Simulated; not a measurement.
# Geometry relaxation of WSi2 (part 2 of 2)

WSi2 (3 atoms in the cell); DFT, PBE, PAW with the program's default frozen-core files, scalar-relativistic, no spin polarisation; cutoff 420 eV, 14×14×14 k-mesh, Fermi–Dirac smearing of 0.1 eV. Its volume is 0.80 times that of the source entry. It belongs to a series of runs on one base structure; here: shape and atoms relaxed at 0.8 of the volume.

Geometry of the input (Å; fractional positions):
```
-1.4986  1.4986  3.6528
1.4986  -1.4986  3.6528
1.4986  1.4986  -3.6528
W  0.0000  0.0000  0.0000
Si 0.3345  0.3345  0.0000
Si -0.3345  -0.3345  -0.0000
```

```
basis re-selected at this cell: Δ(F+E_penalty+E_count) = -2.422e-5 eV, ΔP = +0.001 GPa vs the last step (what re-selecting the basis moved, of the pressure what is left beyond the Pulay correction that the steps carried, after the strain that the cell walked since its last selection, with what the two solves' SCF thresholds leave and, on support functions, any second-order correction that the steps lacked; it is no measure of the basis error at this ecutwfc). This SCF's stress stands 1.38e-2 GPa from its target on what of the cell is left free (relax.cell.stress_tol is 1.10e-1 GPa) and its largest allowed force component is 9.75e-4 eV/Å (relax.f_tol is 5.00e-3 eV/Å): within both
SCF converged after 4 iterations
Free energy (F): -11655.816872 eV
Harris-Foulkes:  -11655.816872 eV  (|F-HF|=1.09e-11)
Internal energy: -11655.809124 eV  (E = F + TS)
E sigma→0 (E₀):  -11655.812998 eV
Entropy (-TS):   -0.007748 eV (-2.583 meV/atom)
Fermi energy:    21.154342 eV
--- Per-component energies (eV) ---
  E_band       = 6.809522
  E_kinetic    = 565.837429
  E_local      = -803.781032  (includes V_loc(G=0)·N_el)
  E_nonlocal   = 55.063154
  E_hartree    = 336.249576
  E_xc         = -390.775499
  E_vxc        = -350.144034  (∫ρ·V_xc dr)
  E_paw        = -9590.450653  (= ΣΔE_a)
  E_vpaw       = -132.665186  (= ΣTr[D̂ρ^β])
  E_aug_tail   = -0.000044  (compensation charges beyond the density's cutoff)
  E_ewald      = -1827.952055
  E_smearing   = -0.007748  (= −TS)
  E_closure    = 0.000000  (closes the sum)
  Σ components = -11655.816872   (vs F -11655.816872, Δ=0.00e0)
--- Forces (eV/Å), atoms counted from 1 ---
  atom   1  W      0.00000000     0.00000000     0.00000000
  atom   2  Si    -0.00000000    -0.00000000    -0.00097521
  atom   3  Si     0.00000000    -0.00000000     0.00097521
  max |Σ_I F_I| component: 2.78e-17 eV/Å
--- Stress (GPa, compression-positive) ---
       78.257911       0.000000       0.000000
        0.000000      78.257911       0.000000
       -0.000000       0.000000      78.237232
  P = ⅓ Tr σ = 78.2510 GPa (782.510 kbar)
--- Band table (eV; the first three rows and the last of 244) ---
  k-point 0: bands = ["-52.2423", "-16.8327", "-16.5932", "-16.5932", "5.1532", "12.8204", "16.6720", "17.3957", "17.6638", "17.6638", "22.1180", "23.0798", "25.2297", "25.2297", "25.3969"]
  k-point 1: bands = ["-52.2400", "-16.8273", "-16.6192", "-16.6150", "5.3564", "13.0182", "16.5328", "16.7693", "17.0651", "18.5192", "21.1366", "23.8601", "25.1541", "25.3779", "25.5154"]
  k-point 2: bands = ["-52.2335", "-16.8126", "-16.6894", "-16.6758", "5.9468", "13.5539", "15.7346", "15.8826", "17.0586", "19.1347", "19.3037", "25.0728", "25.3068", "25.7460", "25.9682"]
  k-point 243: bands = ["-52.2417", "-16.8838", "-16.5962", "-16.5962", "7.8111", "8.8233", "15.9796", "17.7027", "20.3960", "20.3960", "20.4411", "20.4411", "22.3793", "26.1427", "27.0905"]
--- Relaxed structure (4 steps of the walk, 4 accepted, 1 SCFs on fresh bases) ---
  F+E_penalty+E_count = -11655.81687188 eV   max|allowed force component| = 9.752e-4 eV/Å   (the final SCF, on the basis selected at the relaxed cell)
  cell:  # Å, volume = 32.8150 Å³
    - [-1.4894186754052228, 1.4894186754052228, 3.698098944481711]
    - [1.4894186754052228, -1.4894186754052228, 3.698098944481711]
    - [1.4894186754052228, 1.4894186754052228, -3.698098944481711]
  atoms:
    - { symbol: W, position: [-2.677372640162863e-36, 4.313329174112217e-71, -2.677372640162863e-36] }
    - { symbol: Si, position: [0.3314131051308603, 0.3314131051308603, -1.172523176911457e-35] }
    - { symbol: Si, position: [-0.3314131051308603, -0.3314131051308603, 1.4402604409277436e-35] }
```

### File rho_z.tsv
```
# z_ang	rho[e/angstrom^3]
# format = dft-planar-average/11
# lattice	-1.489418675	1.489418675	3.698098944
# lattice	1.489418675	-1.489418675	3.698098944
# lattice	1.489418675	1.489418675	-3.698098944
# sites	3
# site	74	0.000000000	-0.000000000	0.000000000
# site	14	-0.000000000	-0.000000000	2.451196909
# site	14	0.000000000	0.000000000	-2.451196909
0.000000	9.454253e-1
0.141863	9.414733e-1
0.283727	9.288570e-1
0.425590	9.057957e-1
0.567453	8.706758e-1
0.709316	8.232661e-1
0.851180	7.654056e-1
0.993043	7.009212e-1
1.134906	6.348259e-1
1.276770	5.721427e-1
1.418633	5.168981e-1
1.560496	4.716562e-1
1.702359	4.375285e-1
1.844223	4.143939e-1
1.986086	4.012882e-1
2.127949	3.970854e-1
2.269813	4.012882e-1
2.411676	4.143939e-1
2.553539	4.375285e-1
2.695402	4.716562e-1
2.837266	5.168981e-1
2.979129	5.721427e-1
3.120992	6.348259e-1
3.262855	7.009212e-1
3.404719	7.654056e-1
3.546582	8.232661e-1
3.688445	8.706758e-1
3.830309	9.057957e-1
3.972172	9.288570e-1
4.114035	9.414733e-1
```

### File v_z.tsv
```
# z_ang	v_es[eV]	v_tot[eV]
# format = dft-planar-average/11
# xc	pbe
# density_cutoff_ev	1680
# datasets	W=:simpson_from_first_knot:soft	Si=:simpson_from_first_knot:soft
# lattice	-1.489418675	1.489418675	3.698098944
# lattice	1.489418675	-1.489418675	3.698098944
# lattice	1.489418675	1.489418675	-3.698098944
# sites	3
# site	74	0.000000000	-0.000000000	0.000000000
# site	14	-0.000000000	-0.000000000	2.451196909
# site	14	0.000000000	0.000000000	-2.451196909
0.000000	-3.778703e0	-1.957818e1
0.141863	-3.564058e0	-1.931664e1
0.283727	-2.927161e0	-1.853714e1
0.425590	-1.889519e0	-1.726014e1
0.567453	-4.871844e-1	-1.552670e1
0.709316	1.229733e0	-1.339650e1
0.851180	3.198370e0	-1.095060e1
0.993043	5.342667e0	-8.305472e0
1.134906	7.570296e0	-5.613496e0
1.276770	9.768536e0	-3.033656e0
1.418633	1.180777e1	-6.975224e-1
1.560496	1.356001e1	1.295150e0
1.702359	1.493230e1	2.867801e0
1.844223	1.589203e1	3.977680e0
1.986086	1.645746e1	4.630359e0
2.127949	1.664686e1	4.847036e0
2.269813	1.645746e1	4.630359e0
2.411676	1.589203e1	3.977680e0
2.553539	1.493230e1	2.867801e0
2.695402	1.356001e1	1.295150e0
2.837266	1.180777e1	-6.975224e-1
2.979129	9.768536e0	-3.033656e0
3.120992	7.570296e0	-5.613496e0
3.262855	5.342667e0	-8.305472e0
3.404719	3.198370e0	-1.095060e1
3.546582	1.229733e0	-1.339650e1
3.688445	-4.871844e-1	-1.552670e1
3.830309	-1.889519e0	-1.726014e1
3.972172	-2.927161e0	-1.853714e1
4.114035	-3.564058e0	-1.931664e1
```

### Trajectory as extended XYZ (Å, eV, eV/Å), 5 frames, from step=1 to step=5
```
3
Lattice="-1.4986 1.4986 3.6528 1.4986 -1.4986 3.6528 1.4986 1.4986 -3.6528" Properties=species:S:1:pos:R:3:forces:R:3 step=1 energy=-11655.78704 pressure_GPa=79.68
W     0.0000    0.0000    0.0000    0.0000   0.0000   0.0000
Si    0.0000    0.0000    2.4438    0.0000   0.0000  -0.7185
Si    0.0000    0.0000   -2.4438    0.0000   0.0000   0.7185
3
Lattice="-1.4898 1.4898 3.6960 1.4898 -1.4898 3.6960 1.4898 1.4898 -3.6960" Properties=species:S:1:pos:R:3:forces:R:3 step=2 energy=-11655.81373 pressure_GPa=78.54
W     0.0000    0.0000    0.0000    0.0000   0.0000   0.0000
Si    0.0000    0.0000    2.4594    0.0000   0.0000  -0.3264
Si    0.0000    0.0000   -2.4594    0.0000   0.0000   0.3264
3
Lattice="-1.4891 1.4891 3.6999 1.4891 -1.4891 3.6999 1.4891 1.4891 -3.6999" Properties=species:S:1:pos:R:3:forces:R:3 step=3 energy=-11655.81662 pressure_GPa=78.28
W     0.0000    0.0000    0.0000    0.0000   0.0000   0.0000
Si    0.0000    0.0000    2.4547    0.0000   0.0000  -0.0831
Si    0.0000    0.0000   -2.4547    0.0000   0.0000   0.0831
3
Lattice="-1.4894 1.4894 3.6981 1.4894 -1.4894 3.6981 1.4894 1.4894 -3.6981" Properties=species:S:1:pos:R:3:forces:R:3 step=4 energy=-11655.81685 pressure_GPa=78.25
W     0.0000    0.0000    0.0000    0.0000   0.0000   0.0000
Si    0.0000    0.0000    2.4512    0.0000   0.0000  -0.0009
Si    0.0000    0.0000   -2.4512    0.0000   0.0000   0.0009
3
Lattice="-1.4894 1.4894 3.6981 1.4894 -1.4894 3.6981 1.4894 1.4894 -3.6981" Properties=species:S:1:pos:R:3:forces:R:3 step=5 energy=-11655.81687 pressure_GPa=78.25
W     0.0000    0.0000    0.0000    0.0000   0.0000   0.0000
Si    0.0000    0.0000    2.4512    0.0000   0.0000  -0.0010
Si    0.0000    0.0000   -2.4512    0.0000   0.0000   0.0010
```

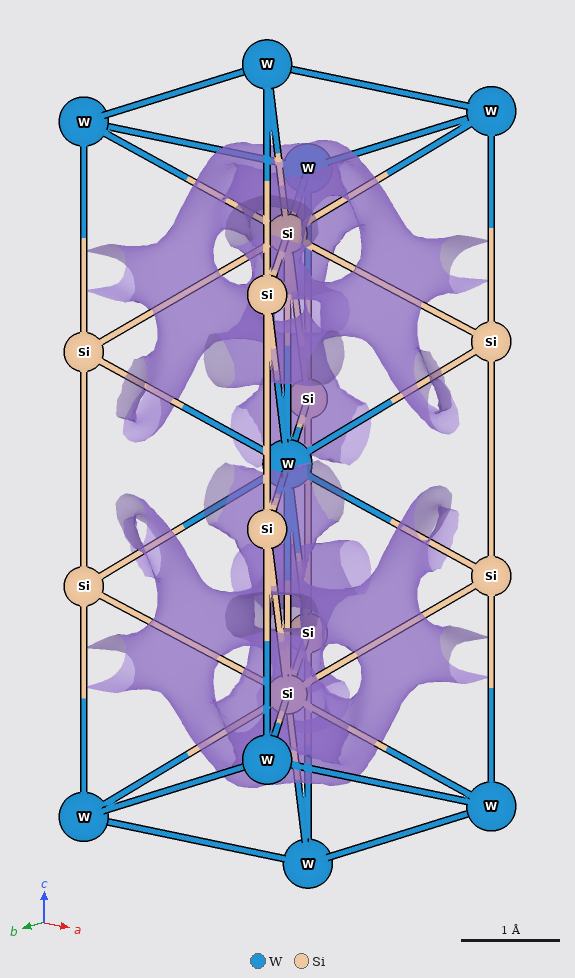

**Figure 1.** Isosurface of the ELF at 0.6 (purple), seen at an oblique angle. Core shells and regions of very low density are left out. Sticks mark near contacts. The outline is the cell set on symmetry axes. The ELF exceeds this value in sheets that run through the cell in two directions, counted in one cell of 6 atoms. Along the contacts the grid gives the following. Si–Si (2.43 Å): the ELF peaks at about 0.65 between the atoms. Si–W (2.45 Å): the ELF is about 0.45 at the midpoint. The plotted fields are those of the smooth pseudo-waves, so they aren't physical inside the PAW spheres.

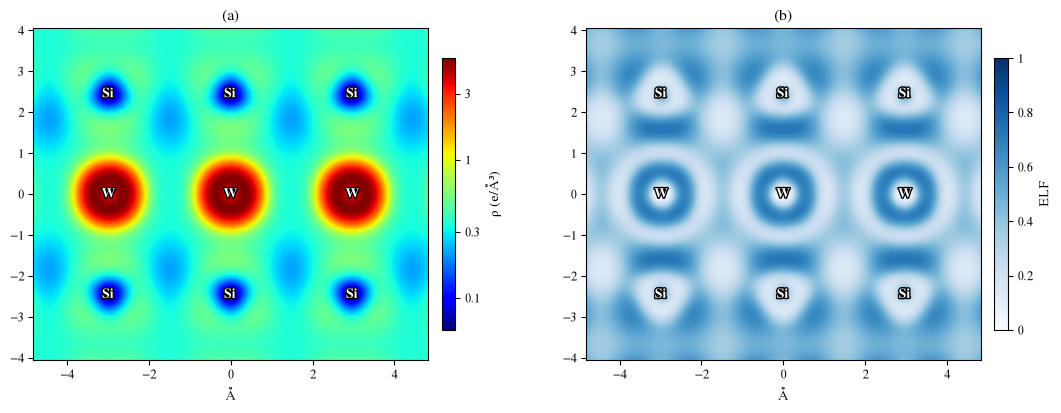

**Figure 2.** (a) valence charge density (pseudo); (b) electron localisation function on the (010) plane of the conventional cell. Si–W (2.45 Å): ρ is about 0.54 e/Å³ halfway; the ELF is about 0.40 at the midpoint. W–W (2.98 Å): ρ is about 0.34 e/Å³ halfway; the ELF is about 0.35 at the midpoint (no shared electron pair). Away from the nuclei the density in this plane falls to 0.21 e/Å³ at its lowest. The strong features right at W lie inside the PAW spheres (semicore, d or f shells) and say nothing about bonding.

### Key numbers

| quantity | value |
| --- | --- |
| outcome | converged |
| space group (tolerance 0.01 Å) | I4/mmm (139) |
| electrons treated | 22 |
| free energy | −11655.8169 eV |
| Fermi energy | 21.154 eV |
| pressure | 78.25 GPa |
| final volume | 32.81 Å³ |
| largest force (length of the vector) at the end | 0.001 eV/Å |
| final cell | a = 4.256 Å, b = 4.256 Å, c = 4.256 Å, α = 139.03°, β = 139.03°, γ = 59.33° |
| wall time | 25 s |
| peak memory | 0.46 GiB |

Spin–orbit coupling is left out, which matters for W. The cell is under a pressure of 78 GPa at this level, so it is not at its volume of zero pressure.

Hardware: one thread of AMD EPYC 7R43 (Zen 3). The host was shared with other jobs. The program was a development build.
